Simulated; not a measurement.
## Lu: single-point calculation (part 1 of 2)

- system: Lu (slab, 7 atoms in the cell)
- method: DFT, PBEsol, all-electron LAPW, scalar-relativistic, no spin polarisation

Figures and captions count atoms from 1; the log counts them from 0 in places.

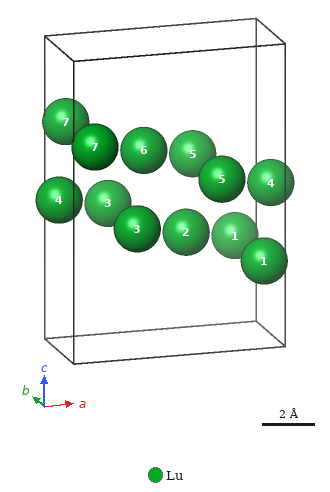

The structure as given in the input (spheres-only view of the cell of the calculation, with the vacuum cut short, seen slightly off an axis; atoms are numbered from 1 in the order of the input). An atom can appear more than once, as a periodic image.

**The input**
```yaml
crystal:
  lattice:
    - [8.5473353482, 0.0, 0.0]
    - [0.0, 3.822484573, 0.0]
    - [0.0, 0.0, 21.1284]
  atoms:
    - { symbol: Lu, position: [0.9, 0.0, 0.3786372558] }
    - { symbol: Lu, position: [0.6, 0.5, 0.4190915039] }
    - { symbol: Lu, position: [0.3, 0.0, 0.4595457519] }
    - { symbol: Lu, position: [0.0, 0.5, 0.5] }
    - { symbol: Lu, position: [0.7, 0.0, 0.5404542481] }
    - { symbol: Lu, position: [0.4, 0.5, 0.5809084961] }
    - { symbol: Lu, position: [0.1, 0.0, 0.6213627442] }
kpoints:
  mp_grid: { grid: [5, 10, 1] }
scf:
  occupations: { method: fermi_dirac, width: 0.08 }
hamiltonian:
  xc: pbesol
  pseudopotentials: { kind: all_electron, lapw: { basis_error: 0.001 } }
output:
  forces: true
  stress: true
  eigenvalues: true
  populations: true
  dos: { projected: true, de: 0.2, e_range: [-14, 8] }
efield:
  axis: 3
  amplitude: 0
  dipole_correction: true
```

Launch command:
```bash
dft run input.yaml --threads 3 --pin off --max-ram 8192MiB --backend cpu --events-out ev --progress --plain --runs-dir out
```

**What the program printed**
```
Lu: projections on atomic orbitals take those of the free atom 1s2 2s2 2p6 3s2 3p6 3d10 4s2 4p6 4d10 4f14 5s2 5p6 5d1 6s2, of charge +0.00 (hamiltonian.pseudopotentials.projection_atoms)
LAPW: plane waves up to 7.037 Å⁻¹, error target 1.0e-3 eV per atom; small_component_spin mean_spin; Lu in spheres of 1.655 Å, 35 of its electrons in bands, Dirac shells [] (how accurate: hamiltonian.pseudopotentials.lapw.basis_error, Limitations)
Engine: dft, aarch64-unknown-linux-gnu
Pseudopotentials: kind: all_electron
Pseudopotential: Lu, LAPW, valence charge 35, lapw/all_electron/scalar/gaussian/Lu, Koelling and Harmon's equation, gaussian nucleus
Functional definition: PBEsol
  exchange = pbesol_x
  correlation = pbesol_c
Crystal: 7 atoms, lattice volume = 690.308 Å³
Basis set: ecut = 188.6714586350585 eV, 4081 PW (Γ), exchange–correlation at level 2
Bands: 147, of which v1, the nominal top of the filled ones, is band 123 counted from 1 (122 counted from 0)
Symmetry: 2 space group operations
k-points: 18 of 50 (time reversal used)
Non-local potential: Lu, projectors of the file, none
Initial density: superposition of atomic densities (neutral atoms: chi_scale 0, normalization atom)
Initial wavefunctions: plane waves of lowest kinetic energy (no species holds an atomic orbital)
Functional: x = pbesol(κ = 0.804, μ = 0.12345679012345678), c = pbesol(β = 0.046)
iter 1 solved again at ethr=1.37e-2 eV; its pass at ethr=1.00e-1 eV (dr2=3.35e1 eV) is discarded
SCF iter   1: F=—  HF=-2772854.056457 eV  |F-HF|=—  |Δ(HF+E_count)|=         —  Δρ=1.97e-2  dr2=3.35e1  ethr=1.37e-2  p=0.000 e·Å  D=3.96e-15 V/Å  ΔV_dip=-0.00 eV  dr2_dipole=2.86e-25  V_vac-E_F(+/−)=5.58/5.58 eV  ⟨swp⟩=2.1  Hψ=16725  notcnv=0
efield: sawtooth ramp at fractional position 0.9500 (placed from the atoms, in the widest stretch of the axis that holds none; the zero of the levels goes with the place), width 0.1000; the density the first Hamiltonian is built on has a dipole p = -0.000 e·Å; the dipole correction subtracts the counter field D = -9.52e-14 V/Å, which shifts the + side's vacuum level by +0.00 eV against the − side's; the planar-averaged density in the ramp window peaks in size at 3.2e-6 e/Å³
preconditioner: auto → LDOS  [metal: Δε(μ)=0.042 eV  Ē_g=12.509 eV  σ=0.080 eV  W_gap=0.13  n_scr=154 (ndim 8)  ℏωp=17.9 eV  f_vac=0.640  D(μ)=8.60/eV (n_scr^D=34)  β→1.0]
SCF iter   2: F=—  HF=-2772857.715540 eV  |F-HF|=—  |Δ(HF+E_count)|=    3.66e0  Δρ=2.93e-2  dr2=8.63e1  ethr=1.37e-2  p=0.000 e·Å  D=7.18e-6 V/Å  ΔV_dip=-0.00 eV  dr2_dipole=4.10e-7  V_vac-E_F(+/−)=1.27/1.27 eV  ⟨swp⟩=3.2  Hψ=8481  notcnv=0  recentre
SCF iter   3: F=—  HF=-2772849.784914 eV  |F-HF|=—  |Δ(HF+E_count)|=    7.93e0  Δρ=7.56e-3  dr2=5.05e0  ethr=1.37e-2  p=0.000 e·Å  D=1.37e-6 V/Å  ΔV_dip=-0.00 eV  dr2_dipole=5.80e-10  V_vac-E_F(+/−)=4.13/4.13 eV  ⟨swp⟩=3.0  Hψ=8363  notcnv=0
iter 4 solved again at ethr=4.84e-5 eV; its pass at ethr=2.06e-3 eV (dr2=1.19e-1 eV) is discarded
SCF iter   4: F=—  HF=-2772849.206627 eV  |F-HF|=—  |Δ(HF+E_count)|=   5.78e-1  Δρ=2.30e-3  dr2=1.18e-1  ethr=4.84e-5  p=-0.000 e·Å  D=-1.36e-6 V/Å  ΔV_dip=0.00 eV  dr2_dipole=4.53e-11  V_vac-E_F(+/−)=3.44/3.44 eV  ⟨swp⟩=2.0  Hψ=13389  notcnv=0
SCF iter   5: F=—  HF=-2772849.207022 eV  |F-HF|=—  |Δ(HF+E_count)|=         —  Δρ=1.28e-3  dr2=3.68e-2  ethr=4.83e-5  p=-0.000 e·Å  D=-4.97e-7 V/Å  ΔV_dip=0.00 eV  dr2_dipole=6.18e-11  V_vac-E_F(+/−)=3.35/3.35 eV  ⟨swp⟩=2.1  Hψ=8142  notcnv=0
the basis was enlarged: its passes take 2.4 MiB over the memory plan, 3 of 3 planned eigensolver slots
SCF iter   6: F=—  HF=-2772849.186749 eV  |F-HF|=—  |Δ(HF+E_count)|=   2.03e-2  Δρ=6.62e-4  dr2=1.53e-2  ethr=1.50e-5  p=-0.000 e·Å  D=-9.04e-7 V/Å  ΔV_dip=0.00 eV  dr2_dipole=1.71e-10  V_vac-E_F(+/−)=3.34/3.34 eV  ⟨swp⟩=2.4  Hψ=8163  notcnv=0
SCF iter   7: F=—  HF=-2772849.184156 eV  |F-HF|=—  |Δ(HF+E_count)|=   2.59e-3  Δρ=4.17e-4  dr2=3.95e-3  ethr=6.24e-6  p=-0.000 e·Å  D=-6.18e-7 V/Å  ΔV_dip=0.00 eV  dr2_dipole=5.25e-11  V_vac-E_F(+/−)=3.29/3.29 eV  ⟨swp⟩=3.0  Hψ=8201  notcnv=0
SCF iter   8: F=—  HF=-2772849.184700 eV  |F-HF|=—  |Δ(HF+E_count)|=   5.44e-4  Δρ=2.38e-4  dr2=2.12e-3  ethr=1.61e-6  p=-0.000 e·Å  D=-2.92e-7 V/Å  ΔV_dip=0.00 eV  dr2_dipole=9.17e-13  V_vac-E_F(+/−)=3.26/3.26 eV  ⟨swp⟩=3.0  Hψ=8266  notcnv=0
SCF iter   9: F=—  HF=-2772849.184623 eV  |F-HF|=—  |Δ(HF+E_count)|=   7.73e-5  Δρ=1.03e-4  dr2=3.56e-4  ethr=8.65e-7  p=-0.000 e·Å  D=-1.12e-7 V/Å  ΔV_dip=0.00 eV  dr2_dipole=4.13e-12  V_vac-E_F(+/−)=3.25/3.25 eV  ⟨swp⟩=2.3  Hψ=8148  notcnv=0
SCF iter  10: F=—  HF=-2772849.184605 eV  |F-HF|=—  |Δ(HF+E_count)|=   1.80e-5  Δρ=7.81e-5  dr2=2.29e-4  ethr=1.45e-7  p=-0.000 e·Å  D=-5.22e-8 V/Å  ΔV_dip=0.00 eV  dr2_dipole=2.63e-12  V_vac-E_F(+/−)=3.24/3.24 eV  ⟨swp⟩=3.0  Hψ=8232  notcnv=0
SCF iter  11: F=—  HF=-2772849.184622 eV  |F-HF|=—  |Δ(HF+E_count)|=   1.64e-5  Δρ=3.52e-5  dr2=1.65e-5  ethr=9.35e-8  p=-0.000 e·Å  D=-1.53e-8 V/Å  ΔV_dip=0.00 eV  dr2_dipole=7.14e-13  V_vac-E_F(+/−)=3.23/3.23 eV  ⟨swp⟩=3.0  Hψ=8425  notcnv=0
SCF iter  12: F=—  HF=-2772849.184626 eV  |F-HF|=—  |Δ(HF+E_count)|=   4.48e-6  Δρ=2.21e-5  dr2=8.10e-6  ethr=6.73e-9  p=-0.000 e·Å  D=-6.21e-9 V/Å  ΔV_dip=0.00 eV  dr2_dipole=1.28e-13  V_vac-E_F(+/−)=3.23/3.23 eV  ⟨swp⟩=3.0  Hψ=8306  notcnv=0
SCF iter  13: F=—  HF=-2772849.184627 eV  |F-HF|=—  |Δ(HF+E_count)|=   1.23e-6  Δρ=1.38e-5  dr2=2.89e-6  ethr=3.31e-9  p=-0.000 e·Å  D=-2.94e-10 V/Å  ΔV_dip=0.00 eV  dr2_dipole=3.38e-14  V_vac-E_F(+/−)=3.23/3.23 eV  ⟨swp⟩=3.0  Hψ=8216  notcnv=0
SCF iter  14: F=—  HF=-2772849.184628 eV  |F-HF|=—  |Δ(HF+E_count)|=   6.55e-7  Δρ=7.67e-6  dr2=1.06e-6  ethr=1.18e-9  p=0.000 e·Å  D=2.63e-9 V/Å  ΔV_dip=-0.00 eV  dr2_dipole=4.72e-15  V_vac-E_F(+/−)=3.23/3.23 eV  ⟨swp⟩=3.0  Hψ=8287  notcnv=0
SCF iter  15: F=—  HF=-2772849.184628 eV  |F-HF|=—  |Δ(HF+E_count)|=   1.30e-7  Δρ=5.75e-6  dr2=3.80e-7  ethr=4.33e-10  p=0.000 e·Å  D=2.77e-9 V/Å  ΔV_dip=-0.00 eV  dr2_dipole=6.17e-17  V_vac-E_F(+/−)=3.23/3.23 eV  ⟨swp⟩=2.8  Hψ=8184  notcnv=0
SCF iter  16: F=—  HF=-2772849.184628 eV  |F-HF|=—  |Δ(HF+E_count)|=   2.79e-7  Δρ=2.15e-6  dr2=8.40e-8  ethr=1.55e-10  p=0.000 e·Å  D=2.11e-9 V/Å  ΔV_dip=-0.00 eV  dr2_dipole=1.84e-17  V_vac-E_F(+/−)=3.23/3.23 eV  ⟨swp⟩=3.0  Hψ=8309  notcnv=0
SCF iter  17: F=-2772849.184628 eV  HF=-2772849.184628 eV  |F-HF|=1.49e-8  |Δ(HF+E_count)|=   1.16e-8  Δρ=1.34e-6  dr2=2.14e-8  ethr=3.43e-11  p=0.000 e·Å  D=1.54e-9 V/Å  ΔV_dip=-0.00 eV  dr2_dipole=1.55e-18  V_vac-E_F(+/−)=3.23/3.23 eV  ⟨swp⟩=3.0  Hψ=8282  notcnv=0
SCF 1 converged in 17 iterations: F = -2772849.184628 eV  dr2 = 2.14e-8
```

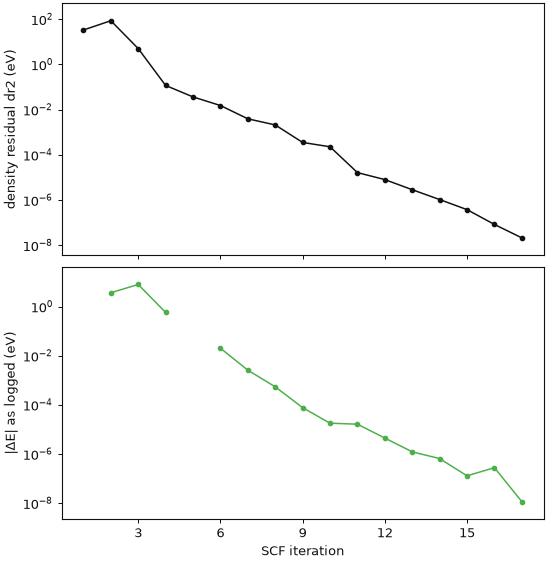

Convergence of the self-consistent field: density residual dr2 and size of the energy change against the SCF iteration. The residual comes down, with one marked jump up, by a factor of about 2.5, at step 2.

```
SCF converged after 17 iterations
Free energy (F): -2772849.184628 eV
Harris-Foulkes:  -2772849.184628 eV  (|F-HF|=1.49e-8)
Internal energy: -2772848.795209 eV  (E = F + TS)
E sigma→0 (E₀):  -2772848.989918 eV
Entropy (-TS):   -0.389419 eV (-55.631 meV/atom)
Fermi energy:    2.274157 eV
Dipole field:    D = 0.000000 V/Å  (p = 0.000000 e·Å, saw-weighted, corrected)
Work function:   Φ+ = 3.2322 eV   Φ− = 3.2322 eV
Levels:          The Fermi level and band energies are counted from a zero that moves with the ramp; work functions are not
--- Per-component energies (eV) ---
  E_band       = -15057.991110
  E_kinetic    = 3075341.471459
  E_xc         = -56599.120336
  E_efield     = 0.000000  (sawtooth field / dipole correction)
  E_electrostatic = -5791591.146332  (all electrons and nuclei)
  E_smearing   = -0.389419  (= −TS)
  E_closure    = 0.000000  (closes the sum)
  E_atoms      = -2772820.507763  (free atoms, spherical and without spin; not in F)
  Σ components = -2772849.184628   (vs F -2772849.184628, Δ=0.00e0)
  Basis errors (estimates in eV, not in F): energy 3.7e-4 per atom: plane waves 3.3e-4 (2.0e-4 summed), levels above the bands 9.2e-22, relativity 3.6e-8, radial functions 3.8e-5, core shells 6.5e-8; eigenvalues (radial functions only) 6.1e-7; not estimated: angular momenta, meshes, grids; target (lapw.basis_error) 1.0e-3; muffin-tin radii Lu 1.655 Å
--- Forces (eV/Å), atoms counted from 1 ---
  atom   1  Lu     0.32100146    -0.00000000     0.53850444
  atom   2  Lu     0.22311762     0.00000000     0.29931080
  atom   3  Lu    -0.34321133     0.00000000     0.38711795
  atom   4  Lu    -0.00000001    -0.00000000    -0.00000002
  atom   5  Lu     0.34321132    -0.00000000    -0.38711796
  atom   6  Lu    -0.22311759    -0.00000000    -0.29931080
  atom   7  Lu    -0.32100147     0.00000000    -0.53850440
  max |Σ_I F_I| component: 2.95e-9 eV/Å
--- Stress (GPa, compression-positive) ---
       -0.773027       0.000000      -0.423005
        0.000000      -1.535703      -0.000000
       -0.423005      -0.000000      -1.031101
  P = ⅓ Tr σ = -1.1133 GPa (-11.133 kbar)
--- Band table (eV; the first three rows and the last of 18) ---
  k-point 0: bands = ["-185.4188", "-185.4188", "-185.4089", "-185.4089", "-185.4076", "-185.4076", "-185.3889", "-185.3889", "-185.3851", "-185.3851", "-184.9059", "-184.9059", "-184.8976", "-184.8976", "-184.8959", "-184.8959", "-184.8911", "-184.8911", "-184.8793", "-184.8793", "-184.8529", "-184.8529", "-184.8492", "-184.8492", "-184.8458", "-184.8458", "-184.8401", "-184.8401", "-184.8335", "-184.8335", "-184.5089", "-184.5043", "-184.5015", "-184.4906", "-184.4790", "-54.8556", "-54.8555", "-54.3202", "-54.3136", "-54.2663", "-54.2622", "-53.8841", "-25.6074", "-25.5880", "-25.5123", "-25.5086", "-25.4183", "-25.4129", "-25.1514", "-25.0973", "-25.0907", "-25.0662", "-24.9861", "-24.8906", "-24.8788", "-24.8693", "-24.8692", "-24.8589", "-24.8118", "-24.7934", "-24.5674", "-24.4871", "-24.4868", "-3.6234", "-3.6221", "-3.6161", "-3.6146", "-3.6117", "-3.6104", "-3.6011", "-3.5993", "-3.5948", "-3.5948", "-3.5809", "-3.5804", "-3.5617", "-3.5615", "-3.1832", "-3.1162", "-3.1157", "-3.1103", "-3.1037", "-3.1028", "-3.0985", "-3.0968", "-3.0901", "-3.0900", "-3.0876", "-3.0827", "-3.0811", "-3.0685", "-3.0623", "-3.0431", "-3.0414", "-3.0405", "-3.0362", "-3.0351", "-3.0321", "-3.0313", "-3.0276", "-3.0274", "-3.0262", "-3.0234", "-3.0204", "-3.0112", "-3.0050", "-2.7014", "-2.6978", "-2.6941", "-2.6869", "-2.6838", "-2.6670", "-2.6509", "-1.4885", "-0.8415", "-0.5132", "0.0526", "0.4135", "0.9504", "1.2045", "2.0024", "2.1727", "2.4093", "2.5260", "2.7484", "3.1530", "3.1570", "3.3418", "3.4220", "3.4544", "3.6126", "3.7184", "3.7922", "3.8517", "3.9707", "4.0023", "4.4518", "4.7110", "5.0621", "5.0734", "5.0979", "5.3410", "5.4084", "5.4129", "5.7535", "5.8186", "5.8942"]
  k-point 1: bands = ["-185.4188", "-185.4188", "-185.4089", "-185.4089", "-185.4076", "-185.4076", "-185.3889", "-185.3889", "-185.3851", "-185.3851", "-184.9059", "-184.9059", "-184.8976", "-184.8976", "-184.8959", "-184.8959", "-184.8911", "-184.8911", "-184.8793", "-184.8793", "-184.8529", "-184.8529", "-184.8492", "-184.8492", "-184.8458", "-184.8458", "-184.8401", "-184.8401", "-184.8335", "-184.8335", "-184.5089", "-184.5043", "-184.5015", "-184.4906", "-184.4790", "-54.8554", "-54.8553", "-54.3195", "-54.3134", "-54.2660", "-54.2624", "-53.8839", "-25.6048", "-25.5882", "-25.5105", "-25.5078", "-25.4276", "-25.4248", "-25.1478", "-25.0981", "-25.0887", "-25.0628", "-24.9989", "-24.9135", "-24.9112", "-24.8612", "-24.8600", "-24.8352", "-24.8166", "-24.7972", "-24.5676", "-24.4923", "-24.4883", "-3.6225", "-3.6214", "-3.6155", "-3.6146", "-3.6123", "-3.6113", "-3.6000", "-3.5983", "-3.5955", "-3.5954", "-3.5791", "-3.5788", "-3.5639", "-3.5638", "-3.1155", "-3.1149", "-3.1104", "-3.1052", "-3.1019", "-3.1006", "-3.0973", "-3.0883", "-3.0883", "-3.0868", "-3.0851", "-3.0797", "-3.0690", "-3.0650", "-3.0499", "-3.0421", "-3.0404", "-3.0396", "-3.0372", "-3.0358", "-3.0318", "-3.0312", "-3.0280", "-3.0273", "-3.0271", "-3.0189", "-3.0141", "-3.0073", "-3.0061", "-2.6993", "-2.6985", "-2.6932", "-2.6883", "-2.6834", "-2.6657", "-2.6533", "-1.3562", "-0.7155", "-0.3953", "0.1864", "0.5551", "1.0723", "1.2523", "1.9985", "2.1829", "2.3832", "2.4656", "2.6174", "2.9845", "3.0066", "3.2280", "3.3121", "3.3400", "3.5904", "3.7296", "3.7542", "3.8008", "3.9902", "4.1175", "4.3044", "4.7376", "4.9437", "5.0608", "5.0667", "5.3611", "5.6232", "5.7972", "5.8115", "5.9579", "6.1360"]
```

Run time: the run behind this (7 atoms in its input) took 12 min of wall time on 3 threads of Arm Neoverse N1, with a peak memory of 2 GiB. The host was shared, so the time is rough. The program was a development build.
